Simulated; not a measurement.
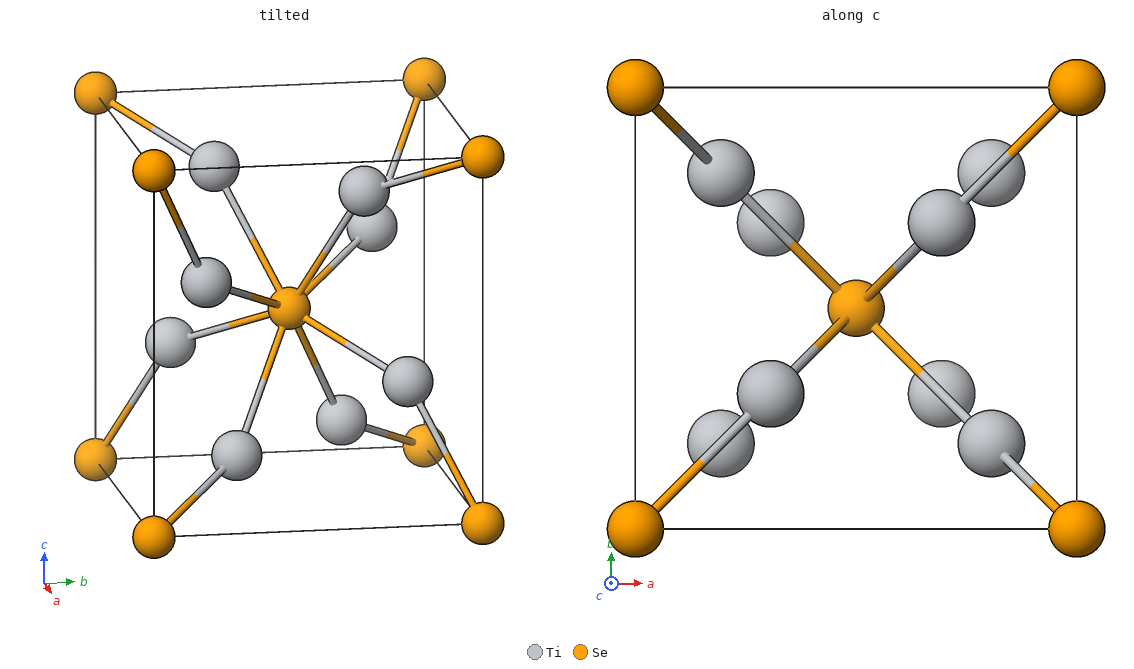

Crystal structure, ball-and-stick style, seen slightly off an axis and along the c axis. The lines enclose the conventional unit cell; boundary atoms appear with their images. Cell: a = 5.41 Å, b = 5.41 Å, c = 6.10 Å, α = 90.00°, β = 90.00°, γ = 90.00°.

Its origin is a structure type filled with these elements by a generator (whether the compound takes this form wasn't checked). Earlier steps of the study may have refined or changed the cell and positions. A calculation with the program used it as input.

**In words:**

Chemical formula Ti4Se. Space group I-42m (No. 121), lattice body-centred tetragonal. With Z = 2, the cell contains 8 Ti, 2 Se. Within bonding distance, the neighbour counts come to Ti 4 and Se 8. Some metal-metal contacts may not be counted.

Computed with DFT PBE, scalar-relativistic, plane waves, PAW. Settings: plane waves up to 420 eV, k-points about 0.16 Å⁻¹ apart, Gaussian smearing of 0.1 eV, no spin polarisation.

**Classify it as metallic or gapped, with the value.**

No gap: in this calculation bands cross the Fermi level.

**What are the atomic charges by Bader's partition?**

Ti +0.42 e; Se -1.69 e.

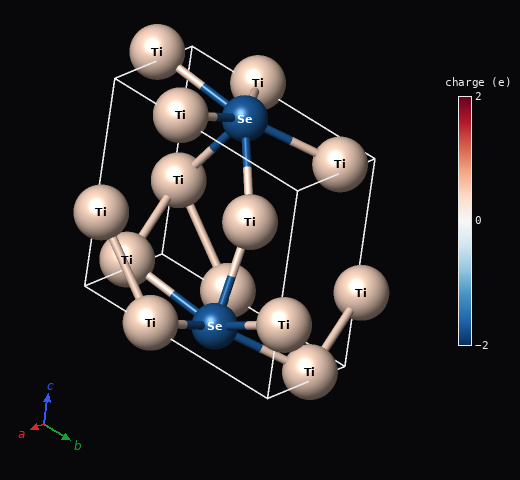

The atoms coloured by those charges. The run's cell of 5 atoms is drawn, so axes and origin can differ from the first picture.

**Do the forces and the stress vanish for this geometry?**

Yes. The largest force is 0.01 eV/Å. The pressure is 0.0 GPa, close to zero.

Timing: the PBE single point behind this (5 atoms in its input) took 3 min of wall time on one thread of Arm Neoverse V2, with a peak memory of 0.67 GiB. Command: `dft run input.yaml --threads 1 --pin off --max-ram 2560MiB --backend cpu --events-out ev --progress --plain --runs-dir out`. The host was shared with other jobs. The program was a development build.
